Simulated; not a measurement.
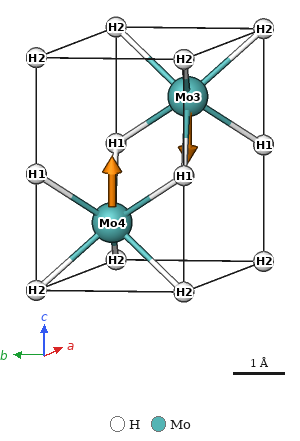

Normal modes of a crystal of MoH (a generated structure), at the zone centre. The optical levels lie at 169 (×2), 197, 724, 777 (×2), 875 (×2), 1050 cm⁻¹. One mode is drawn. Displacements are drawn as orange arrows; their common scale and sign are arbitrary. The picture is a ball-and-stick view of the cell of the calculation, seen from a free direction.

Level of theory: DFT PBE, scalar-relativistic, plane waves, PAW. Settings: plane-wave cutoff 420 eV; k-point mesh 18 × 18 × 10; occupations fermi dirac; smearing width 0.15 eV; no spin polarisation.

The frequencies depend somewhat on the k-mesh and the smearing.

Question: To which level does it belong?

Answer: The level at 197 cm⁻¹. This is the B₁g mode, optical level 2 of 6, counted from below, silent by symmetry (neither infrared- nor Raman-active). The H atoms stay at rest; all motion is along c; atoms of one kind move against one another, with no net shift of their sublattice.

Run time: the PBE phonon run behind this took 6.8 min on one thread of Intel Xeon at 2.5 GHz (Skylake/Cascade Lake), with a peak memory of 1.8 GiB. The host was shared with other jobs. The program was a development build.
